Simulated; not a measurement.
Given this structure:

```
Ca Pd
1.0
     5.24863    0.00000    0.00000
    -2.62432    4.54545    0.00000
     0.00000    0.00000    4.06199
Ca Pd
1 5
Direct
  0.00000 0.00000 0.00000
  0.33333 0.66667 0.00000
  0.66667 0.33333 0.00000
  0.50000 0.00000 0.50000
  0.50000 0.50000 0.50000
  0.00000 0.50000 0.50000
```

Q: Work out the structure from the coordinates.

A: Chemical formula CaPd5. Space group: P6/mmm (No. 191). Lattice: primitive hexagonal. It belongs to the family called CaCu₅ type. In the cell are 1 Ca, 5 Pd, which makes 1 formula unit. The neighbours of Ca are 18 Pd at 3.03 to 3.32 Å. Not all metal-metal contacts are counted. The bonds build a three-dimensional framework.

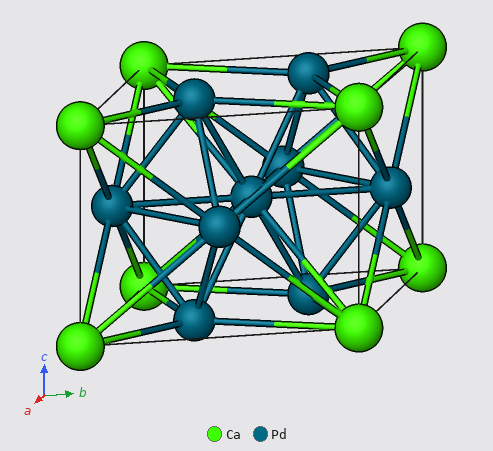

The crystal in a ball-and-stick representation, seen slightly off an axis. Atoms at the boundary of the conventional unit cell (the box) are drawn once for each face, edge or corner they touch.

The cell started as a structure type known for this compound. Earlier steps of the study may have refined or changed the cell and positions. A calculation with the program used it as input.

At this level of theory the cell isn't at rest (compressed, at 16 GPa), so its distances can differ from those at equilibrium, the more so the softer the solid.

Timing: the PBEsol single point behind this (6 atoms in its input) took 9 s on 8 threads of AMD EPYC (Zen 3), with a peak memory of 0.76 GiB. Launch command: `dft run input.yaml --threads 8 --pin off --max-ram 15360MiB --backend cpu --events-out ev --progress --plain --runs-dir out`. The host was shared, so the time is rough. The program was a development build.
